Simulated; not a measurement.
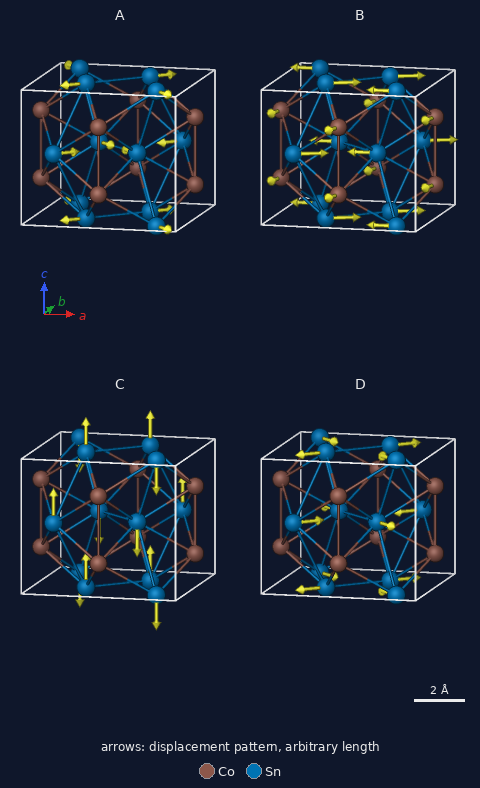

Four optical modes of solid CoSn$_{2}$ (a generated structure) at the zone centre, in no order (one member of each degenerate set). The yellow arrows are the displacements of the atoms (eigenvector over the root of the mass), of arbitrary overall length and sign. The picture is a ball-and-stick view of the conventional cell (2 times the calculation's cell), seen slightly off an axis. Lengths and directions refer to the drawn axes.

All numbers below come from an electronic-structure code, DFT PBE, scalar-relativistic, plane waves, PAW. (plane-wave cutoff 420 eV; k-point mesh 10 × 10 × 10; occupations fermi dirac; smearing width 0.15 eV; no spin polarisation)

The frequencies depend somewhat on the k-mesh and the smearing.

Q: Rank the modes by frequency, softest first.

A: C (96 cm⁻¹), B (111 cm⁻¹), D (142 cm⁻¹), A (163 cm⁻¹). C, B₁u: The Co atoms stay at rest; all motion is along c; atoms of one kind move against one another, with no net shift of their sublattice. B, E_u: The kinetic energy is shared as Sn 84 %, Co 16 %. D, A₁g: The Co atoms stay at rest; atoms of one kind move against one another, with no net shift of their sublattice. A, B₂g: The Co atoms stay at rest; atoms of one kind move against one another, with no net shift of their sublattice. The crystal is metallic in this run.

Limits of the set-up: an element that often carries a moment was run without spin polarisation.

Timing: a run of the PBE phonon calculation behind this took 28 min of wall time on 4 threads of Intel Xeon Platinum 8488C (Sapphire Rapids), with a peak memory of 6.5 GiB. Launch command: `dft run input.yaml --threads 4 --pin off --max-ram 8192MiB --backend cpu --events-out ev --progress --plain --runs-dir out`. The host was shared, and the program was a development build.
